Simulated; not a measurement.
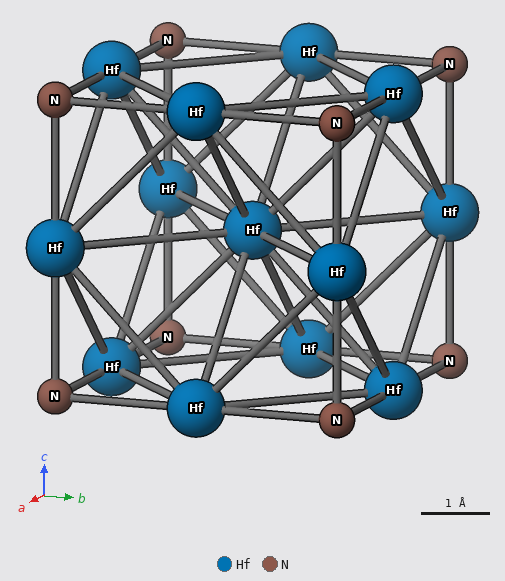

Lattice vibrations of a crystal of Hf4N (a generated structure), space group Pm-3m (No. 221), at the zone centre. Style: ball-and-stick. Shown: the cell of the calculation, slightly off an axis.

Computed with DFT PBE, scalar-relativistic, plane waves, PAW.

Input
```yaml
crystal:
  lattice:
    - [4.5152076564, 0.0, 0.0]
    - [0.0, 4.5152076564, 0.0]
    - [0.0, 0.0, 4.5152076564]
  atoms:
    - { symbol: Hf, position: [0.5, 0.0, 0.0] }
    - { symbol: Hf, position: [0.0, 0.5, 0.0] }
    - { symbol: Hf, position: [0.0, 0.0, 0.5] }
    - { symbol: Hf, position: [0.5, 0.5, 0.5] }
    - { symbol: "N", position: [0.0, 0.0, 0.0] }
basis:
  ecutwfc: 420
kpoints:
  mp_grid: { grid: [8, 8, 8] }
hamiltonian:
  xc: pbe
scf:
  occupations: { method: fermi_dirac, width: 0.15 }
output:
  eigenvalues: true
phonons:
  method: dfpt
  eigenvectors: true
```

Command:
```bash
dft run input.yaml --threads 1 --pin off --max-ram 3072MiB --backend cpu --events-out ev --progress --plain --runs-dir out
```

The frequencies depend somewhat on the k-mesh and the smearing.

Give the spectrum at this point.

Answer. The calculation's cell holds 5 atoms, so there are 12 optical modes, in 4 levels. The optical modes span 3T₁u + T₂u. No level is unstable.

```
level  symmetry  frequency (cm⁻¹)         activity
    1       T₁u               111  infrared-active
    2       T₂u               118           silent
    3       T₁u               139  infrared-active
    4       T₁u               472  infrared-active
```

In this calculation the crystal has no gap, so free carriers would screen its infrared response.

The modes drawn as arrows (one member of each degenerate set):

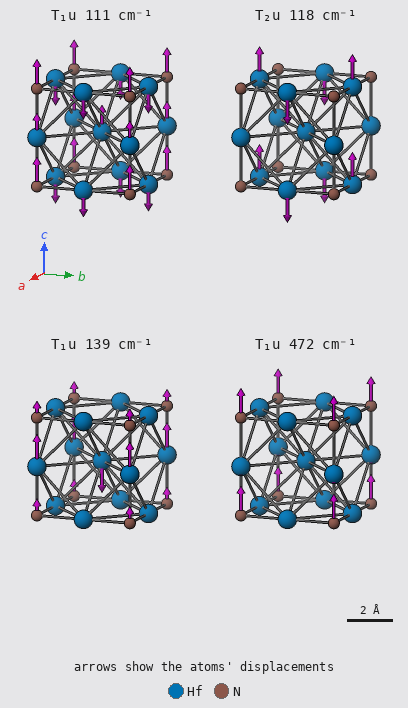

Cost: the PBE phonon run behind this took 8.1 min on one thread of Arm Neoverse V2, with a peak memory of 2.1 GiB. The host was shared, and the program was a development build.
